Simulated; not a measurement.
## Electronic structure of Ta4N in real space

```
Ta N
1.0
     5.25771    0.00000    0.00000
    -2.62886    4.55331    0.00000
     0.00000    0.00000    3.87553
Ta N
4 1
Direct
  0.50000 0.00000 0.00000
  0.00000 0.50000 0.00000
  0.50000 0.50000 0.00000
  0.00000 0.00000 0.50000
  0.00000 0.00000 0.00000
```

Space group P6/mmm; a structure generated by program, which may or may not match a known phase; computed without spin polarisation.

All numbers below come from an electronic-structure code, DFT PBE, scalar-relativistic, plane waves, PAW.

In a PAW calculation such maps are meaningful between the atoms, not at the nuclei.

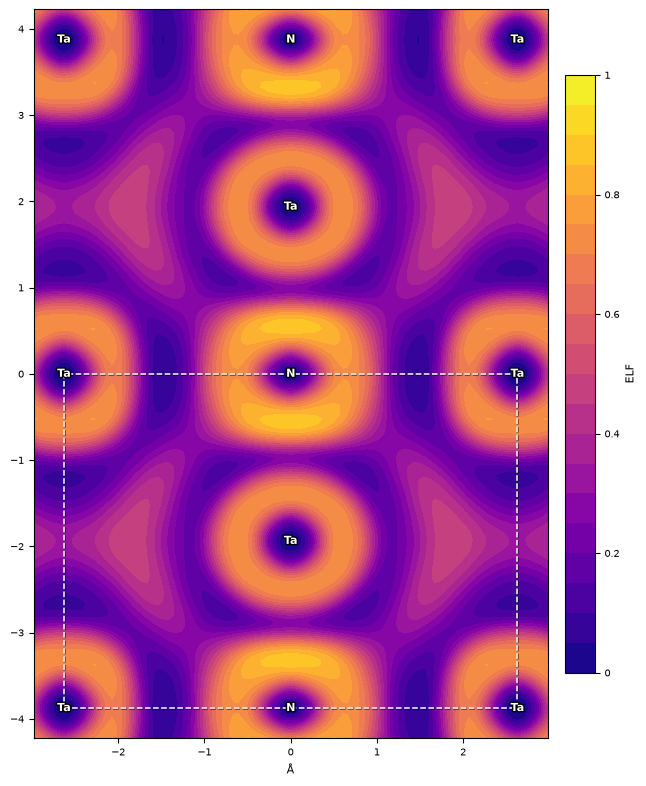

Figure 1. ELF on the (100) plane of the conventional cell.

Interpret the plot.

Answer. Atoms in the plane: Ta and N.
Ta–N (1.94 Å): the ELF peaks at about 0.90 in the valence shell of N, 0.6 Å from its nucleus, and drops to about 0.25 between the two atoms; no shared electron pair shows on this line.
The features right at Ta lie inside the PAW spheres, where the map follows smoothed inner orbitals and isn't to be read closely.

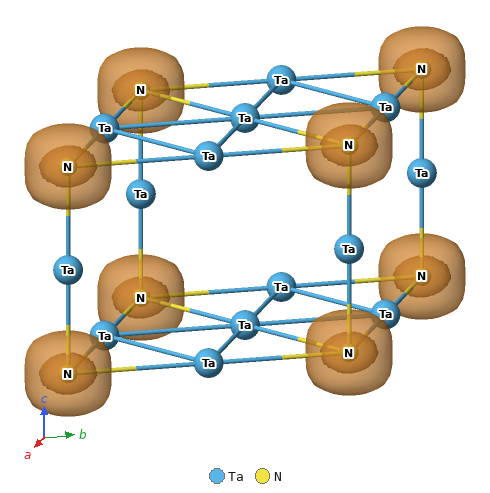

Figure 2. Isosurface of the ELF at 0.7 (orange), seen slightly off an axis. Core shells and regions of very low density are left out. Sticks mark near contacts.

Describe the localisation domains.

Answer. At this value the surface marks out one region wrapped around N (its valence shell), counted in one cell of 5 atoms. Regions shared between cells count once.


 Ta–Ta (2.63 Å): the ELF is about 0.35 at the midpoint.

What Bader charges does the calculation give?

Answer. Electrons move from Ta towards N. Bader charges: Ta +0.29 to +0.86 and N −1.73 e.

Does the calculation give a band gap?

Answer. It has no gap at the Fermi level in this calculation; for some compounds with open d or f shells that is a failure of the functional, or of the magnetic order tried, and not a property.

Run time: the PBE single point behind this (5 atoms in its input) needed 2.6 min of wall time on one thread of Intel Xeon Platinum 8259CL (Skylake/Cascade Lake), with a peak memory of 0.75 GiB. The command was `dft run input.yaml --threads 1 --pin off --max-ram 2560MiB --backend cpu --events-out ev --progress --plain --runs-dir out`. The host was shared, and the program was a development build.
